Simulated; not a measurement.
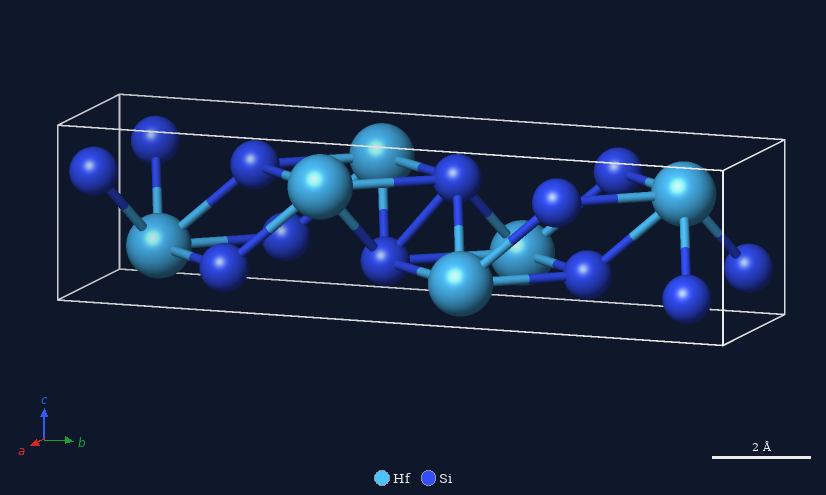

The figure gives a ball-and-stick picture of the atoms, viewed slightly off an axis. The parallelepiped is the conventional unit cell.

HfSi2, space group Cmcm (No. 63), a = 3.672 Å, b = 14.610 Å, c = 3.666 Å, α = 90.00°, β = 90.00°, γ = 90.00°. The structure comes from a structure type known for this compound. Earlier steps of the study, as a rule a relaxation of our own, may have changed the cell and positions, so they can lie some per cent off the listed ones. It was run through an electronic-structure code as a DFT input.

This one geometry was computed with an electronic-structure code (DFT, plane waves, PAW) at five levels of theory: PBEsol, PBE, PBE with spin-orbit coupling, r2SCAN and LDA.

> Which level gives the highest pressure at this volume, and what does that say about its equilibrium volume?

Highest: PBE (0.0 GPa) and PBE with spin-orbit coupling (-0.2 GPa), which points to the largest equilibrium volume. Lowest, with the smallest volume: LDA (-7.0 GPa). Levels within 0.5 GPa of each other can't be told apart.

> How does the band gap change with the level of theory?

All levels give a metal.

> Collect the results in a table.

| level | cutoff (eV) | k-mesh of the run's cell | gap (eV) | pressure (GPa) |
| --- | --- | --- | --- | --- |
| PBEsol | 420 | 8×8×8 | metal | -4.0 |
| PBE | 420 | 8×8×8 | metal | 0.0 |
| PBE with spin-orbit coupling | 420 | 8×8×8 | metal | -0.2 |
| r2SCAN | 500 | 8×8×8 | metal | -1.9 |
| LDA | 420 | 8×8×8 | metal | -7.0 |

Gaps are taken on the k-mesh, the band path or extra points of each run.

Wall time of the runs with 6 atoms in the input: LDA single point, 4.3 s; PBEsol single point, 4.3 s; r2SCAN single point, 9.5 s; PBE single point, 28 s; PBE single point with spin-orbit coupling, 31 s. They ran on 4 threads of Intel Xeon 6975P-C (Granite Rapids). Launch command: `dft run input.yaml --threads 4 --pin off --max-ram 7168MiB --backend cpu --events-out ev --progress --plain --runs-dir out`. This isn't a like-for-like benchmark. The hosts were shared, so the times are rough. The program was a development build.
